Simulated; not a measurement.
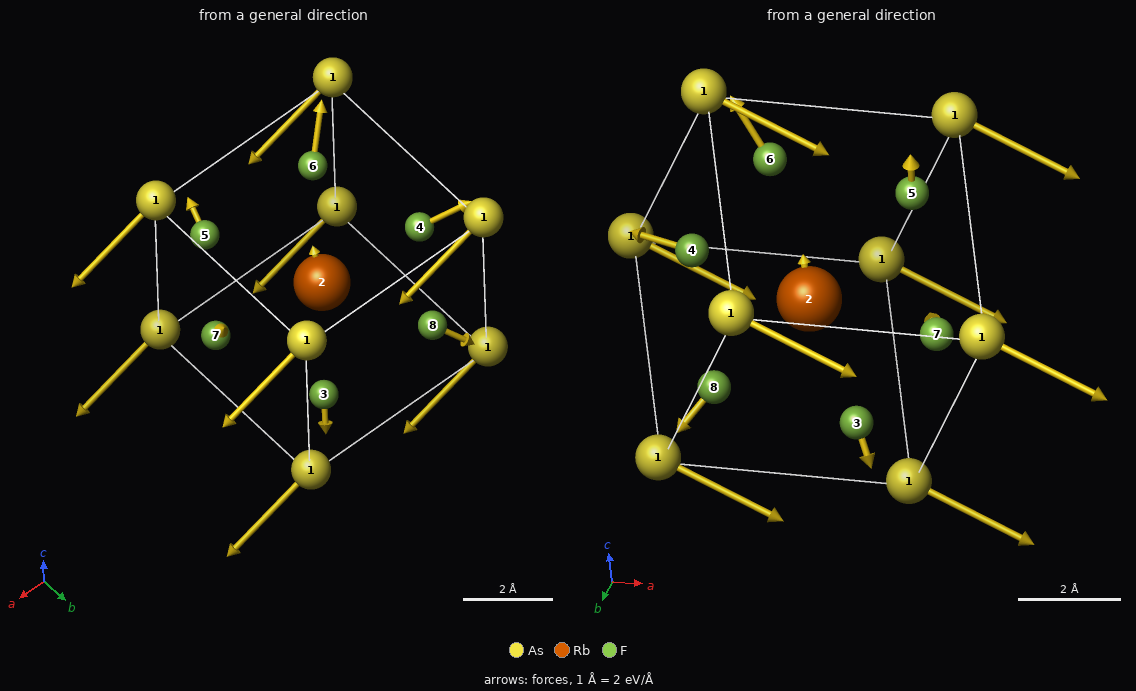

The figure gives a spheres-only picture of the atoms, viewed from two general directions. One simulation cell is framed, with atoms on its boundary repeated. The arrows are the computed forces on the atoms.

System: RbAsF6. Setup: DFT, PAW plane waves, PBE; a kinetic-energy cutoff of 420 eV, a 4×4×4 mesh of k-points, Gaussian smearing of 0.038 eV, no spin polarisation.

> Are the atoms in equilibrium?

No. The atoms still feel forces of up to about 4.7 eV/Å, far above a usual threshold of 0.01 to 0.03 eV/Å.

> Which atom carries the strongest force?

As1, about 4.7 eV/Å.

Where the cell comes from: a generated cell, made by putting these elements into a known structure type (the compound may or may not exist in this form), with the atoms shaken. No relaxation was applied. A calculation with the program used it as input.

Time and hardware: the run behind this (8 atoms in its input) took 20 s on one thread (processor not recorded). The program was a development build.
